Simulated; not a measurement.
Geometry relaxation, with input and output: Mg2ZnO3 (part 2 of 2)

Mg2ZnO3 (Imm2, 6 atoms in the cell); DFT, r2SCAN+rVV10, plane waves, PAW, no spin polarisation; cutoff 500 eV, 8×8×8 k-mesh, Fermi–Dirac smearing of 0.03 eV. The structure was built on a prototype by a generator; it need not be a known phase. The geometry comes from this level: PBEsol.

Geometry of the input (Å; fractional positions):
```
-1.6199  4.8417  2.2689
1.6199  -4.8417  2.2689
1.6199  4.8417  -2.2689
Mg 0.4196  0.2534  0.1662
Mg 0.0872  0.2534  0.8338
Zn 0.7489  0.2489  0.5000
O  0.3330  0.0007  0.3323
O  0.6684  0.0007  0.6677
O  0.0020  0.0020  0.0000
```

```
basis re-selected at this cell: Δ(F+E_penalty+E_count) = +4.198e-4 eV, ΔP = +0.004 GPa vs the last step (what re-selecting the basis moved, of the pressure what is left beyond the Pulay correction that the steps carried, after the strain that the cell walked since its last selection, with what the two solves' SCF thresholds leave and, on support functions, any second-order correction that the steps lacked; it is no measure of the basis error at this ecutwfc). This SCF's stress stands 4.35e-2 GPa from its target on what of the cell is left free (relax.cell.stress_tol is 5.00e-2 GPa) and its largest allowed force component is 2.91e-3 eV/Å (relax.f_tol is 1.00e-2 eV/Å): within both
SCF converged after 6 iterations
Free energy (F): -8888.219846 eV
Harris-Foulkes:  -8888.219846 eV  (|F-HF|=3.64e-12)
Internal energy: -8888.219846 eV  (E = F + TS)
E sigma→0 (E₀):  -8888.219846 eV
Fermi energy:    7.002523 eV
--- Per-component energies (eV) ---
  E_band       = -681.486439
  E_kinetic    = 816.313052
  E_local      = -5730.962433  (includes V_loc(G=0)·N_el)
  E_nonlocal   = 955.899646
  E_hartree    = 2155.933562
  E_xc         = -398.597224
  E_vxc        = -453.013033  (∫ρ·V_xc dr)
  E_paw        = -2924.879034  (= ΣΔE_a)
  E_vpaw       = -610.771242  (= ΣTr[D̂ρ^β])
  E_aug_tail   = 0.002296  (compensation charges beyond the density's cutoff)
  E_vtau       = 29.178289  (kinetic-family band-sum trace: ∫τ·v_τ [+ j·A + Jᵃ·Aᵃ] dr)
  E_ewald      = -3761.598853
  E_core_change = -0.330858  (= ΣΔE_core)
  E_smearing   = -0.000000  (= −TS)
  E_closure    = 0.000000  (closes the sum)
  Σ components = -8888.219846   (vs F -8888.219846, Δ=0.00e0)
--- Forces (eV/Å), atoms counted from 1 ---
  atom   1  Mg    -0.00000000     0.00003127     0.00095978
  atom   2  Mg    -0.00000000    -0.00003127     0.00095978
  atom   3  Zn    -0.00000000     0.00000000    -0.00039265
  atom   4  O      0.00000000    -0.00278188    -0.00221779
  atom   5  O      0.00000000     0.00278188    -0.00221779
  atom   6  O     -0.00000000     0.00000000     0.00290581
  max |Σ_I F_I| component: 2.85e-6 eV/Å
--- Stress (GPa, compression-positive) ---
        0.023833       0.000000       0.000000
        0.000000       0.028064      -0.000000
        0.000000      -0.000000       0.043459
  P = ⅓ Tr σ = 0.0318 GPa (0.318 kbar)
--- Band table (eV; the first three rows and the last of 95) ---
  k-point 0: bands = ["-69.2417", "-69.2389", "-34.3769", "-34.3767", "-34.3541", "-34.3540", "-34.3527", "-34.3454", "-12.4080", "-11.5955", "-11.4931", "0.7494", "0.8212", "1.0921", "1.3220", "1.5565", "2.1096", "2.4225", "2.9529", "3.4797", "4.2067", "4.3716", "5.3043", "5.3385", "5.4844", "8.4223", "13.7469", "13.7682", "15.8503", "16.4240", "17.6648"]
  k-point 1: bands = ["-69.2414", "-69.2389", "-34.3762", "-34.3760", "-34.3575", "-34.3544", "-34.3525", "-34.3489", "-12.3371", "-11.5888", "-11.4787", "0.7346", "0.8793", "1.0921", "1.3314", "1.4147", "2.1369", "2.7001", "3.0332", "3.5018", "3.8965", "4.2012", "4.9730", "5.2209", "5.2930", "9.0917", "13.4879", "13.7983", "16.2196", "16.8381", "17.5668"]
  k-point 2: bands = ["-69.2407", "-69.2388", "-34.3758", "-34.3745", "-34.3635", "-34.3573", "-34.3555", "-34.3529", "-12.1484", "-11.5691", "-11.4613", "0.6725", "1.0230", "1.1170", "1.1815", "1.3804", "2.1647", "3.1095", "3.2461", "3.3585", "3.5444", "3.8660", "4.2738", "4.9381", "5.1396", "10.4167", "13.0375", "13.4465", "16.8898", "17.2644", "17.5316"]
  k-point 94: bands = ["-69.2411", "-69.2395", "-34.3784", "-34.3678", "-34.3632", "-34.3535", "-34.3525", "-34.3446", "-12.0800", "-11.9527", "-11.4861", "0.7077", "0.7122", "0.8272", "1.0119", "1.5886", "2.1574", "3.0806", "3.3835", "3.8168", "4.0302", "4.5541", "4.7291", "4.9399", "5.4990", "10.8862", "11.6598", "11.8007", "17.2538", "17.9013", "18.8019"]
--- Relaxed structure (3 steps of the walk, 3 accepted, 1 SCFs on fresh bases) ---
  F+E_penalty+E_count = -8888.21984575 eV   max|allowed force component| = 2.906e-3 eV/Å   (the final SCF, on the basis selected at the relaxed cell)
  cell:  # Å, volume = 70.4262 Å³
    - [-1.6129490414304533, 4.825415686066106, 2.262136623649778]
    - [1.6129490414304533, -4.825415686066106, 2.262136623649778]
    - [1.6129490414304533, 4.825415686066106, -2.262136623649778]
  atoms:
    - { symbol: Mg, position: [0.4195088464419853, 0.25316567006881185, 0.16634317637317342] }
    - { symbol: Mg, position: [0.08682249369563852, 0.25316567006881185, 0.8336568236268266] }
    - { symbol: Zn, position: [0.7489343187088348, 0.24893431870883476, 0.49999999999999994] }
    - { symbol: O, position: [0.33194922482019595, 5.928092000237572e-5, 0.33188994390019366] }
    - { symbol: O, position: [0.6681693370198089, 5.928092000234152e-5, 0.6681100560998066] }
    - { symbol: O, position: [0.003613769413536828, 0.003613769413536828, -1.3075414860153573e-19] }
```

### File v_z.tsv
```
# z_ang	v_es[eV]	v_tot[eV]
# format = dft-planar-average/11
# xc	r2scan
# density_cutoff_ev	2500
# datasets	Mg=:simpson_from_first_knot:soft:shift=0	Zn=:simpson_from_first_knot:soft:shift=0	O=:simpson_from_first_knot:soft:shift=0
# lattice	-1.612949041	4.825415686	2.262136624
# lattice	1.612949041	-4.825415686	2.262136624
# lattice	1.612949041	4.825415686	-2.262136624
# sites	6
# site	12	-0.000000000	1.605349945	1.145390668
# site	12	1.612949041	3.220065741	-1.116745955
# site	30	-0.000000000	4.825415686	1.126246878
# site	8	0.000000000	3.203013883	0.000268203
# site	8	0.000000000	6.447817489	0.000268203
# site	8	-0.000000000	-0.000000000	0.016349680
0.000000	3.017724e0	-6.761328e0
0.206225	2.970861e0	-6.832914e0
0.412450	2.901996e0	-7.032009e0
0.618675	2.788993e0	-7.286269e0
0.824901	2.635859e0	-7.534597e0
1.031126	2.621690e0	-7.620630e0
1.237351	2.655035e0	-7.614594e0
1.443576	2.567772e0	-7.701417e0
1.649801	2.532606e0	-7.762081e0
1.856026	2.660124e0	-7.728883e0
2.062251	2.866099e0	-7.687249e0
2.268477	3.130288e0	-7.684775e0
2.474702	3.336098e0	-7.693314e0
2.680927	3.360969e0	-7.788021e0
2.887152	3.360969e0	-7.788021e0
3.093377	3.336098e0	-7.693314e0
3.299602	3.130288e0	-7.684775e0
3.505827	2.866099e0	-7.687249e0
3.712053	2.660124e0	-7.728883e0
3.918278	2.532606e0	-7.762081e0
4.124503	2.567772e0	-7.701417e0
4.330728	2.655035e0	-7.614594e0
4.536953	2.621690e0	-7.620630e0
4.743178	2.635859e0	-7.534597e0
4.949404	2.788993e0	-7.286269e0
5.155629	2.901996e0	-7.032009e0
5.361854	2.970861e0	-6.832914e0
```

### Trajectory as extended XYZ (Å, eV, eV/Å), 4 frames, from step=1 to step=4
```
6
Lattice="-1.6199 4.8417 2.2689 1.6199 -4.8417 2.2689 1.6199 4.8417 -2.2689" Properties=species:S:1:pos:R:3:forces:R:3 step=1 energy=-8888.21598 pressure_GPa=-1.35
Mg    0.0000    1.6093    1.1499    0.0000   0.0030  -0.0099
Mg    1.6199    3.2324   -1.1191    0.0000  -0.0030  -0.0099
Zn    0.0000    4.8417    1.1293    0.0000   0.0000   0.0119
O     0.0000    3.2174    0.0032    0.0000  -0.0566  -0.0425
O     0.0000    6.4660    0.0032    0.0000   0.0566  -0.0425
O     0.0000    0.0000    0.0089    0.0000   0.0000   0.0929
6
Lattice="-1.6167 4.8350 2.2657 1.6167 -4.8350 2.2657 1.6167 4.8350 -2.2657" Properties=species:S:1:pos:R:3:forces:R:3 step=2 energy=-8888.21885 pressure_GPa=-0.74
Mg    0.0000    1.6080    1.1477    0.0000  -0.0020  -0.0063
Mg    1.6167    3.2271   -1.1180    0.0000   0.0020  -0.0063
Zn    0.0000    4.8350    1.1279    0.0000   0.0000   0.0065
O     0.0000    3.2118    0.0019    0.0000  -0.0387  -0.0249
O     0.0000    6.4583    0.0019    0.0000   0.0387  -0.0249
O     0.0000    0.0000    0.0122    0.0000   0.0000   0.0559
6
Lattice="-1.6129 4.8254 2.2621 1.6129 -4.8254 2.2621 1.6129 4.8254 -2.2621" Properties=species:S:1:pos:R:3:forces:R:3 step=3 energy=-8888.22027 pressure_GPa=0.03
Mg    0.0000    1.6054    1.1454    0.0000   0.0000   0.0010
Mg    1.6129    3.2201   -1.1167    0.0000   0.0000   0.0010
Zn    0.0000    4.8254    1.1262    0.0000   0.0000  -0.0005
O     0.0000    3.2030    0.0003    0.0000  -0.0030  -0.0024
O     0.0000    6.4478    0.0003    0.0000   0.0030  -0.0024
O     0.0000    0.0000    0.0163    0.0000   0.0000   0.0032
6
Lattice="-1.6129 4.8254 2.2621 1.6129 -4.8254 2.2621 1.6129 4.8254 -2.2621" Properties=species:S:1:pos:R:3:forces:R:3 step=4 energy=-8888.21985 pressure_GPa=0.03
Mg    0.0000    1.6054    1.1454    0.0000   0.0000   0.0010
Mg    1.6129    3.2201   -1.1167    0.0000   0.0000   0.0010
Zn    0.0000    4.8254    1.1262    0.0000   0.0000  -0.0004
O     0.0000    3.2030    0.0003    0.0000  -0.0028  -0.0022
O     0.0000    6.4478    0.0003    0.0000   0.0028  -0.0022
O     0.0000    0.0000    0.0163    0.0000   0.0000   0.0029
```

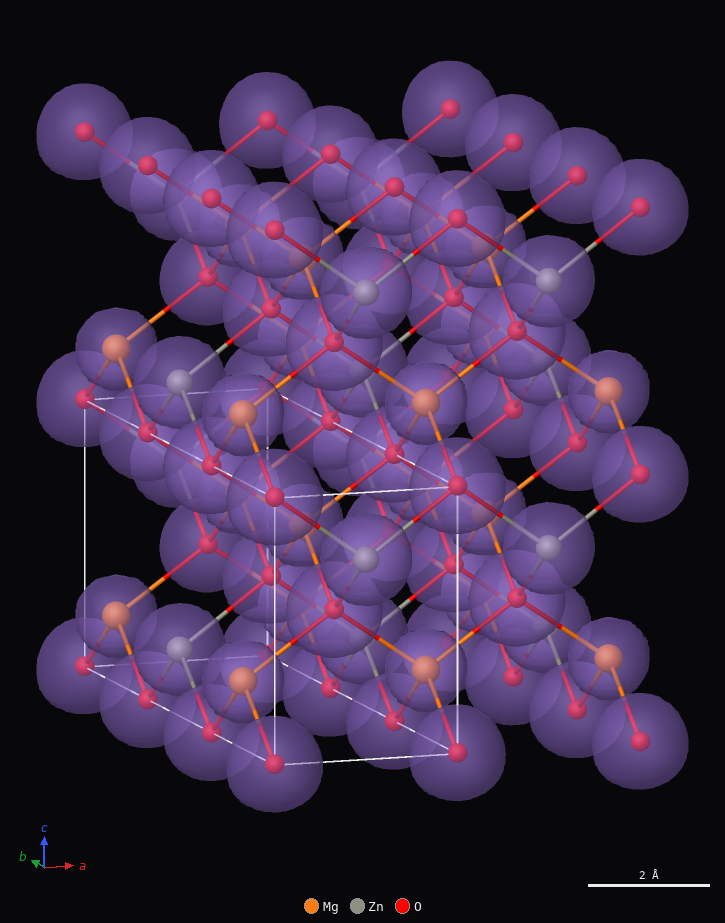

*Isosurface of the valence electron density at 0.8 e/Å³ (purple), seen slightly off an axis. Sticks mark near contacts. The outline is the cell set on symmetry axes.*

At this value the density breaks into separate islands; it holds about 75 % of the electrons treated as valence (semicore included). It is pinched off along the Mg–O (1.96 Å) and Zn–O (1.97 Å) contacts. On the grid the lowest density along these lines, outside the cores, is 0.38 e/Å³ (Mg–O, 1.96 Å) and 0.58 e/Å³ (Zn–O, 1.97 Å). The fields are those of the smooth PAW valence density.

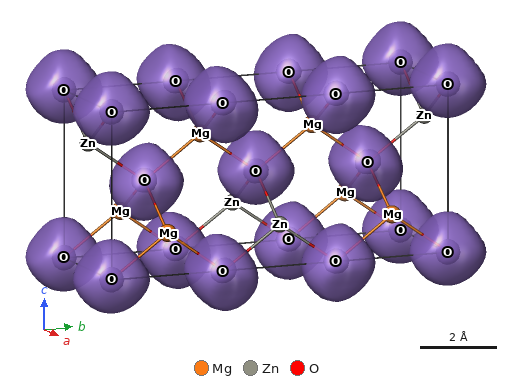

*Isosurface of the ELF at 0.65 (purple), seen slightly off an axis. Only the valence region is drawn (cores and ρ < 0.01 e/Å³ removed). Sticks mark near contacts. The outline is the cell set on symmetry axes.*

Profiles from the grid: Mg–O (1.96 Å): the ELF is about 0.35 at the midpoint. Zn–O (1.97 Å): the ELF is about 0.25 at the midpoint.

Run time: the r2SCAN+rVV10 relaxation behind this (6 atoms in its input) took 1.7 min (wall time) on 2 threads of Arm Neoverse V2, with a peak memory of 0.68 GiB. The command was `dft run input.yaml --threads 2 --pin off --max-ram 2211MiB --backend cpu --events-out ev --progress --plain --runs-dir out`. The host was shared with other jobs. The program was a development build.
